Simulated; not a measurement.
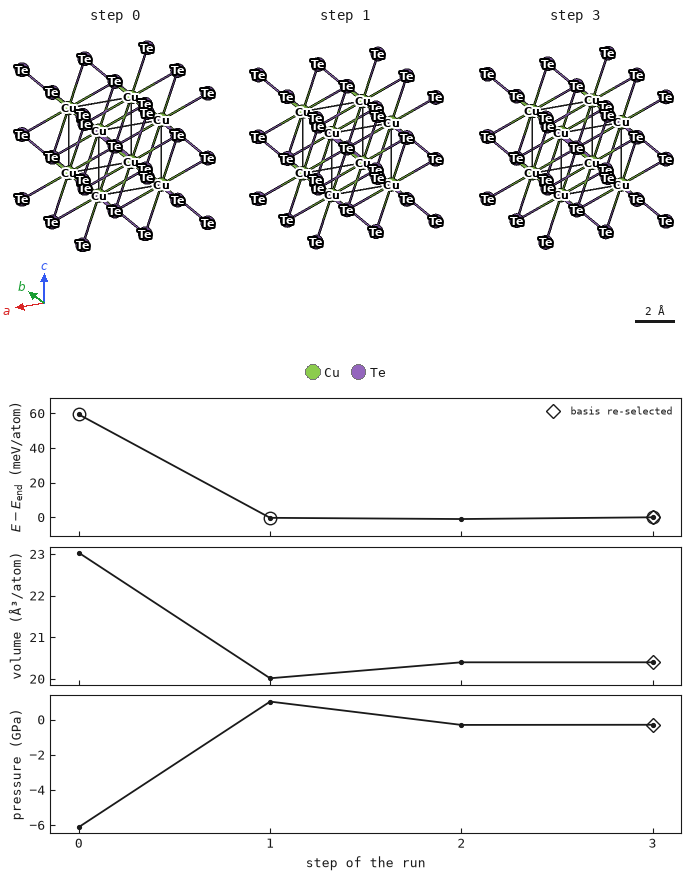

Frames of a relaxation of crystalline CuTe (a generated structure, set up in Pm-3m) (coarse preliminary run), marked on the history of the run. The picture is a ball-and-stick view of the cell of the calculation, seen from a free direction.

Computed with DFT PBE, scalar-relativistic, plane waves, PAW. Settings: plane-wave cutoff 420 eV; k-point mesh 6 × 6 × 6; occupations gaussian; smearing width 0.1 eV; no spin polarisation; cell and atoms relaxed; force threshold 0.04 eV/Å; at most 70 steps.

Question: Describe the path.

Answer: No atom moves by more than 0.005 Å relative to the cell. The volume changes by −11.4 %, with a = b = c 3.585 → 3.442 Å (−4.0 %). Near-neighbour distances that change, for instance: Cu–Te 3.104 → 2.981 Å. The space group stays Pm-3m (No. 221). Over 2 accepted moves (3 points after the start) the energy falls by 59.3 meV per atom. All forces vanish by symmetry, so only the cell relaxes. The pressure goes from −6.11 to −0.29 GPa. The SCF was repeated once at an unchanged geometry on a basis and grid sized afresh for the cell, which shifted the energy by 1.0 meV per atom at most. Cost: 4.3 s on 1 thread of Intel(R) Xeon(R) Platinum 8488C (Sapphire Rapids), on a shared host, peak memory 0.46 GiB. Energy changes below include the shifts from bases selected anew. From step 0 to 1: volume −13.1 %, energy −59.6 meV per atom. From step 1 to 3: volume +1.9 %, energy +0.3 meV per atom.
